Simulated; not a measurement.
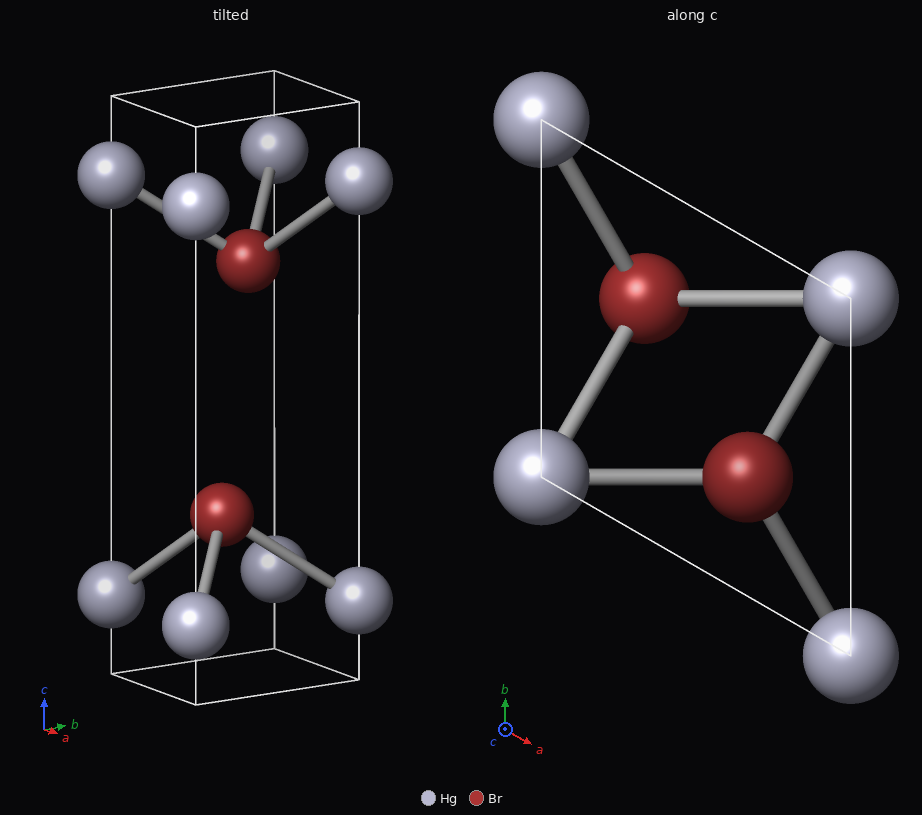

Ball-and-stick representation of a periodic structure, projected slightly off an axis and along the c axis. The conventional unit cell is outlined; an atom on or near a face, edge or corner is repeated at each equivalent position. Cell: a = 4.18 Å, b = 4.18 Å, c = 9.68 Å, α = 90.00°, β = 90.00°, γ = 120.00°.

Provenance: a structure type filled with these elements by a generator (whether the compound takes this form wasn't checked). Earlier steps of the study may have refined or changed the cell and positions. The program was used for an electronic-structure calculation on it.

Question: What can be read from this drawing?

Answer: The structure is one of HgBr. It is primitive hexagonal, space group P-3m1 (No. 164). In the cell are 2 Hg, 2 Br, which makes 2 formula units. The neighbours of Hg are three Br and one Hg (about 2.9 Å to Br, 2.7 Å to Hg). Br is coordinated by three Hg in a trigonal pyramidal arrangement at about 2.9 Å. The contacts within bonding distance build HgBr layers parallel to (001).

Calculation details: DFT PBE, scalar-relativistic, plane waves, PAW; 420 eV cutoff, Brillouin-zone sampling on a 6×6×4 mesh, Gaussian smearing of 0.02 eV, no spin polarisation.

Question: Metal or not?

Answer: A semiconductor at this level, with a gap of 1.21 eV, indirect.

Question: State the Bader charges by element.

Answer: Hg +0.37 e; Br -0.37 e.

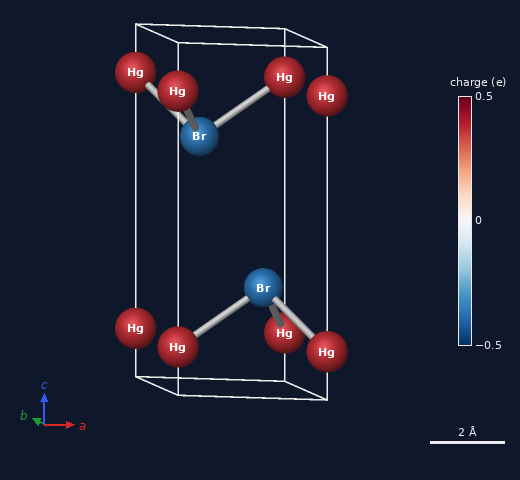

The atoms coloured by those charges. The run's cell of 4 atoms is drawn.

Question: Is the structure in equilibrium?

Answer: Yes. All forces vanish to within 0.01 eV/Å. The pressure is 0.0 GPa, close to zero.

The PBE single point behind this (4 atoms in its input) took 55 s of wall time on one thread of Arm Neoverse V2, with a peak memory of 0.59 GiB. Command: `dft run input.yaml --threads 1 --pin off --max-ram 2048MiB --backend cpu --events-out ev --progress --plain --runs-dir out`. The host was shared, and the program was a development build.
